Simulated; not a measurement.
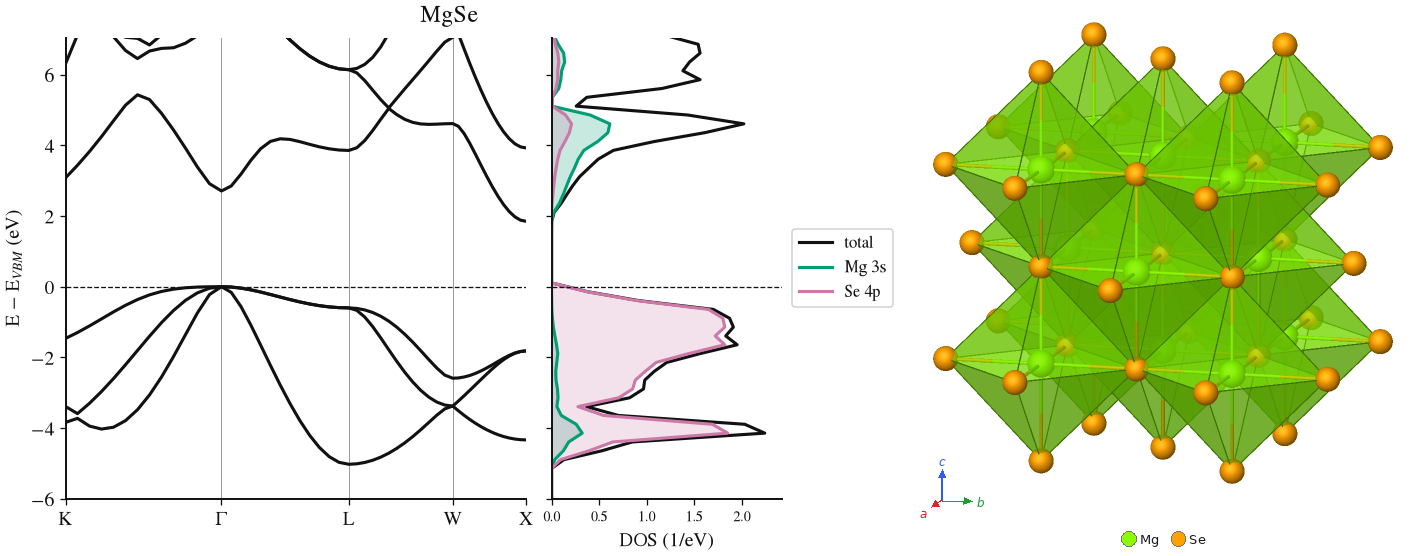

Band structure and density of states of MgSe, space group Fm-3m, 2 atoms in the cell, a structure borrowed from another compound, beside the structure. Method: DFT with PBE, PAW plane waves, no spin polarisation, 8×8×8 k mesh, 420 eV cutoff, Fermi-Dirac smearing of 0.1 eV. Energies are counted from the top of the valence band. The partial curves are projected on Löwdin-orthogonalised atomic shells; they sum to less than the total at higher energies, where shells without a projector contribute.

The material is gapped. The gap along this path is 1.85 eV and indirect, from the valence-band top at Γ to the conduction-band bottom at X; the smallest direct gap is 2.71 eV, at Γ. Three bands meet at the valence-band top at Γ: it is triply degenerate (spin aside). The top valence band spans 2.6 eV and the lowest conduction band 3.6 eV. The direct gaps are 7.20 eV at W, 3.67 eV at X and 2.71 eV at Γ.

The structure was built from a prototype or by substitution, so it need not be a known phase.

Time and hardware: the run behind this (2 atoms in its input) took 6.5 s of wall time on one thread (processor not recorded). The program was a development build.
